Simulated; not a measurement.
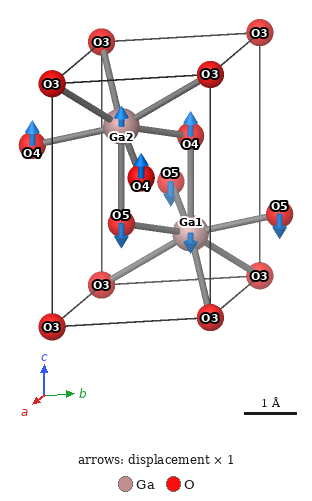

A relaxation of solid Ga2O3 (built on the A-type La2O3 type). The starting structure is drawn; blue arrows show the displacements (the part carried along by the change of the cell is left out), at their true length.

The picture is a ball-and-stick view of the cell of the calculation, seen slightly off an axis.

The calculation used DFT, PBE, plane waves, PAW.

The input:
```yaml
crystal:
  lattice:
    - [3.1528727, 0.0, 0.0]
    - [-1.57643635, 2.7304678531, 0.0]
    - [0.0, 0.0, 4.918481412]
  atoms:
    - { symbol: Ga, position: [0.3333333333, 0.6666666667, 0.245] }
    - { symbol: Ga, position: [0.6666666667, 0.3333333333, 0.755] }
    - { symbol: O, position: [0.0, 0.0, 0.0] }
    - { symbol: O, position: [0.3333333333, 0.6666666667, 0.645] }
    - { symbol: O, position: [0.6666666667, 0.3333333333, 0.355] }
kpoints:
  mp_grid: { grid: [12, 12, 6] }
hamiltonian:
  xc: pbe
scf:
  occupations: { method: fermi_dirac, width: 0.02 }
relax:
  f_tol: 0.005
  cell: {}
```

Command:
```bash
dft run input.yaml --threads 2 --pin off --max-ram 20275MiB --backend cpu --events-out ev --progress --plain --runs-dir out
```

Q: Describe the change and its energy.

A: The energy falls by 2.146 eV per cell of the calculation in 25 accepted moves (32 points after the start). Largest force component: 1.8 eV/Å at the start, 0.002 eV/Å at the end. Pressure: 41.24 GPa at the start and 0.01 GPa at the end. At 7 points the geometry stayed and the basis and grid were re-selected for the new cell (energy shift of 0.307 eV per cell of the calculation at most each time). The largest moves relative to the cell, 0.51 Å, are those of O4 and O5. O5 goes along −c. Largest moves by element: O 0.51 Å, Ga 0.42 Å. Cell: a = b 3.153 → 3.025 Å (−4.1 %), c 4.918 → 7.506 Å (+52.6 %). Volume +40.4 %. Among the contacts that change: Ga1–O4 1.967 → 3.935 Å, Ga1–O3 2.183 → 2.248 Å. Near contacts open: Ga1–O4 (1.97 → 3.94 Å), Ga2–O5 (1.97 → 3.94 Å). Among the angles between lasting bonds that change: Ga1–O3–Ga2 87.5° → 95.5°, Ga1–O3–Ga1 92.5° → 84.5°, O3–Ga1–O3 92.5° → 84.5°. The space group stays P-3m1 (No. 164). The run took 78 s on 2 threads of AMD EPYC 7R13 Processor (Zen 3) (shared host), peak memory 0.64 GiB.
